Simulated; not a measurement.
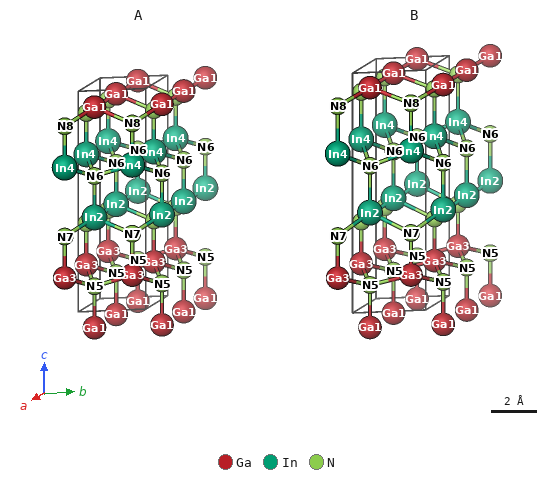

Two geometries of solid InGaN$_{2}$ (a generated structure, set up in P3m1), drawn at one scale. One is the start of a relaxation, the other its converged end. A ball-and-stick model of the cell of the calculation, repeated 3 × 2 × 1 with one cell outlined, seen slightly off an axis.

All numbers below come from DFT, PBE, plane waves, PAW. (plane-wave cutoff 420 eV; k-point mesh 12 × 12 × 2; occupations fermi dirac; smearing width 0.02 eV; no spin polarisation; cell and atoms relaxed; force threshold 0.005 eV/Å)

**Which one is relaxed?**

Structure B is the relaxed one. N7 moves most relative to the cell: 0.23 Å along −c. Largest moves by element: N 0.23 Å, Ga 0.12 Å, In 0.11 Å. Cell: a = b 3.132 → 3.396 Å (+8.4 %), c 10.229 → 11.122 Å (+8.7 %). Volume +27.8 %. Among the contacts that change: In4–N8 1.918 → 2.199 Å, In2–N6 1.918 → 2.169 Å, In4–N6 1.918 → 2.130 Å, In2–N7 1.918 → 2.124 Å. Among the angles between lasting bonds that change: In4–N6–In4 109.5° → 105.7°, In2–N6–In4 109.5° → 113.0°, N7–In2–N7 109.5° → 106.1°. The space group stays P3m1 (No. 156). After 8 accepted moves (10 points after the start) the energy has fallen by 4.783 eV per cell of the calculation. The largest force component goes from 4.3 to 0.002 eV/Å. Pressure: 65.85 GPa at the start and 0.00 GPa at the end. The SCF was repeated twice at an unchanged geometry on a basis and grid sized afresh for the cell, which shifted the energy by 0.182 eV per cell of the calculation at most. Cost: 61 s on 2 threads of AMD EPYC 7R13 Processor (Zen 3) (shared host), peak memory 0.48 GiB.
